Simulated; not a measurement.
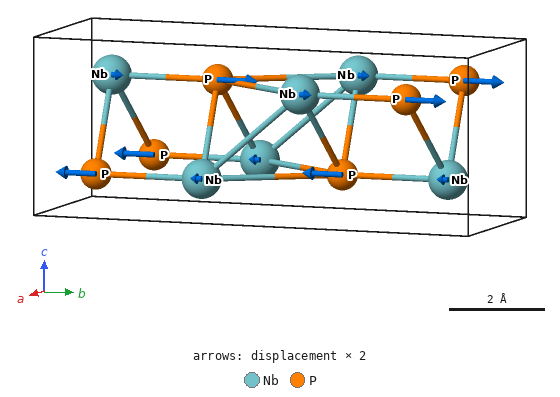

This is a relaxation of a crystal of NbP (built on the TlCl-63 type type). The starting structure is drawn; blue arrows show the displacements (the part carried along by the change of the cell is left out), magnified 2 times.

Style: ball-and-stick. Shown: the conventional cell (2 times the calculation's cell), slightly off an axis. Lengths and directions refer to the drawn axes.

All numbers below come from DFT, PBEsol, plane waves, PAW.

The input:
```yaml
crystal:
  lattice:
    - [1.72085108, -4.92401012, 0.0]
    - [1.72085108, 4.92401012, 0.0]
    - [0.0, 0.0, 3.80082323]
  atoms:
    - { symbol: Nb, position: [0.38685498, 0.61314502, 0.75] }
    - { symbol: Nb, position: [0.61314502, 0.38685498, 0.25] }
    - { symbol: P, position: [0.85650439, 0.14349561, 0.25] }
    - { symbol: P, position: [0.14349561, 0.85650439, 0.75] }
kpoints:
  mp_grid: { grid: [6, 6, 6] }
hamiltonian:
  xc: pbesol
scf:
  occupations: { method: fermi_dirac, width: 0.03 }
relax:
  f_tol: 0.01
  cell: {}
  max_steps: 120
```

Command:
```bash
dft run input.yaml --threads 2 --pin off --max-ram 29491MiB --backend cpu --events-out ev --progress --plain --runs-dir out
```

Q: Which element moves most?

A: Phosphorus: up to 0.46 Å, against 0.13 Å for niobium.

Q: What happened in the run?

A: The largest moves relative to the cell, 0.46 Å, are those of P3 and P4. P3 goes along −b. By element the largest moves are P 0.46 Å, Nb 0.13 Å. The volume changes by −7.4 %, with a 3.442 → 3.161 Å (−8.2 %), b 9.848 → 8.863 Å (−10.0 %), c 3.801 → 4.261 Å (+12.1 %). Among the contacts that change: P3–P4 3.406 → 2.680 Å, Nb1–P4 3.058 → 2.507 Å, Nb1–Nb1 3.442 → 3.161 Å, Nb1–Nb2 2.929 → 3.111 Å. The space group stays Cmcm (No. 63). After 9 accepted moves (11 points after the start) the energy has fallen by 1.612 eV per cell of the calculation. Largest force component: 1.9 eV/Å at the start, 0.003 eV/Å at the end. The pressure goes from −1.68 to 0.00 GPa. At 2 points the geometry stayed and the basis and grid were re-selected for the new cell (energy shift of 2.3 meV per cell of the calculation at most each time). Cost: 16 s on 2 threads of AMD EPYC 7R13 Processor (Zen 3), on a shared host, peak memory 0.54 GiB.
